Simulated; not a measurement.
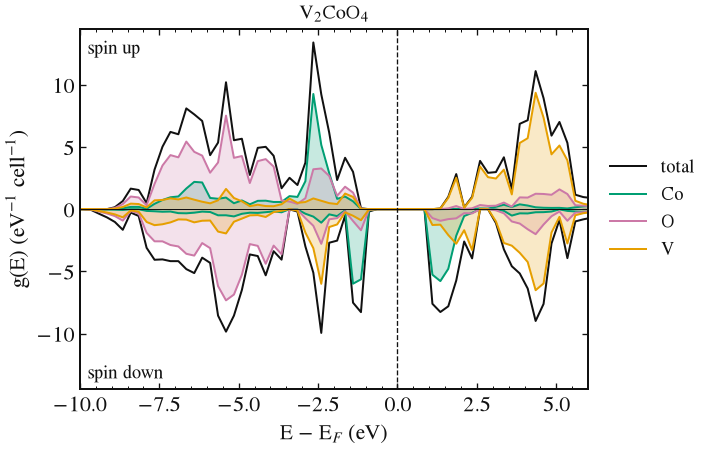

Density of states. Energies are counted from the Fermi level. The partial curves are projected on Löwdin-orthogonalised atomic shells. Spin-down states are drawn negative.

System: V2CoO4, space group Fd-3m (No. 227), 14 atoms in the cell.

Space group Fd-3m:1 (No. 227). a = 8.145 Å, b = 8.145 Å, c = 8.145 Å, α = 90.00°, β = 90.00°, γ = 90.00°
```csv
atom,site,symmetry,x,y,z
Co,8b,-43m,0.7500,0.7500,0.7500
V,16c,.-3m,0.1250,0.1250,0.1250
O,32e,.3m,0.8860,0.8860,0.8860
```

DFT with PBE, PAW plane waves, Ueff = 1.65 eV on Co d; Ueff = 5.43 eV on V d, spin-polarised, 4×4×4 k mesh, 420 eV cutoff, Fermi-Dirac smearing of 0.1 eV.

> What do the unequal spin channels mean for the moment?

The two spin channels differ: the cell has a net moment of 2.0 μB, with spin up in the majority. Local moments are larger (13.4 μB in all) and partly cancel.

Gaps of Fe, Co and Ni magnets come out somewhat low on these PAW datasets. This magnetic state lies 4 meV an atom above the lowest one found. The run kept no symmetry, so the electronic state (orbital or magnetic order) can be less symmetric than the lattice. The structure was built from a prototype or by substitution, so it need not be a known phase. The atoms aren't at rest in this cell (largest force 1.5 eV/Å), so the relaxed material can differ. The cell is at 36 GPa in this functional.

The run behind this (14 atoms in its input) took 2.3 min (wall time) on 2 threads (processor not recorded). The program was a development build.
